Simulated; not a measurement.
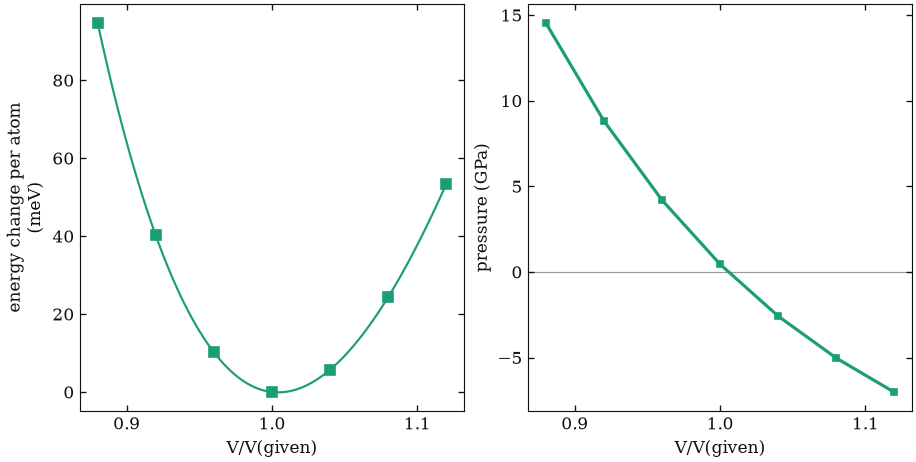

The picture above shows the energy change per atom and pressure against V/V(given) for As, space group P6/mmm (No. 191).

Cell as given: a = 4.840 Å, b = 4.840 Å, c = 2.802 Å, α = 90.00°, β = 90.00°, γ = 120.00°; 3 atoms.

Method: plane-wave DFT, scalar-relativistic PAW made under PBE with cores redone for the functional, no dispersion; the given relaxed cell is scaled uniformly, energy at zero smearing counts from the unscaled cell, pressure at the given Fermi-Dirac smearing is positive in compression. Level: r2SCAN, no spin polarisation.

| setting | value |
| --- | --- |
| wave cutoff | 500 eV |
| smearing width | 0.1 eV |
| k mesh | 9×9×13 |

V(given) is 18.95 Å³/atom.

Question: How stiff is the solid, and where is its volume at rest?

Answer: A third-order Birch–Murnaghan fit gives V0 = 19.03 Å³/atom, B0 = 82.4 GPa and B′ = 4.3.

Question: Read off the course of the pressure.

Answer: It falls from 14.55 GPa at V/V(given) 0.88 to −7.03 GPa at 1.12, and changes sign near 1.01.

Run times: 7 timed runs behind this (r2SCAN equation of state; inputs of 3 atoms) needed 14 to 36 s of wall time each (median 22 s), on one thread of Intel Xeon Platinum 8259CL (Skylake/Cascade Lake). The hosts were shared with other jobs. The program was a development build.
